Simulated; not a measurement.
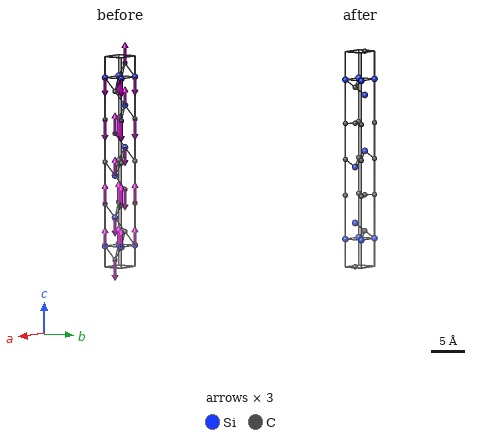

The structure of solid Si2C3 (a generated structure, set up in R-3m) (coarse preliminary run) before (left) and after (right) a relaxation, at one scale. The purple arrows give the displacements (the part carried along by the change of the cell is left out), 3 times their true length.

A ball-and-stick model of the conventional cell (3 times the calculation's cell), seen from a free direction. Lengths and directions refer to the drawn axes.

Theory: DFT PBE, scalar-relativistic, plane waves, PAW. Settings: plane-wave cutoff 420 eV; k-point mesh 6 × 6 × 6; occupations gaussian; smearing width 0.1 eV; no spin polarisation; cell and atoms relaxed; force threshold 0.04 eV/Å; at most 70 steps.

What changed between the two?

The largest moves relative to the cell, 1.12 Å, are those of C atoms. By element the largest moves are C 1.12 Å, Si 1.01 Å. The drawn cell changes as follows: a = b 2.690 → 2.619 Å (−2.7 %), c 32.948 → 33.708 Å (+2.3 %); the volume changes by −3.1 %. Among the contacts that change: C–Si 2.690 → 4.632 Å, Si–Si 4.660 → 2.904 Å, C–C 2.690 → 1.512 Å, C–Si 2.690 → 1.955 Å. New near contacts form, among them: C–C (2.69 → 1.51 Å). The space group stays R-3m (No. 166). Over 24 accepted moves (25 points after the start) the energy falls by 2571 meV per atom. Largest force component: 0.025 eV/Å at the start, 0.011 eV/Å at the end. Pressure: −19.64 GPa at the start and −0.02 GPa at the end. The SCF was repeated once at an unchanged geometry on a basis and grid sized afresh for the cell, which shifted the energy by 0.4 meV per atom at most.

Time and hardware: the PBE cell relaxation behind this (5 atoms in its input) needed 2.2 min of wall time on one thread of Intel Xeon at 2.5 GHz (Skylake/Cascade Lake), with a peak memory of 0.36 GiB. Launch command: `dft run input.yaml --threads 1 --pin off --max-ram 2560MiB --backend cpu --events-out ev --progress --plain --runs-dir out`. The host was shared, and the program was a development build.
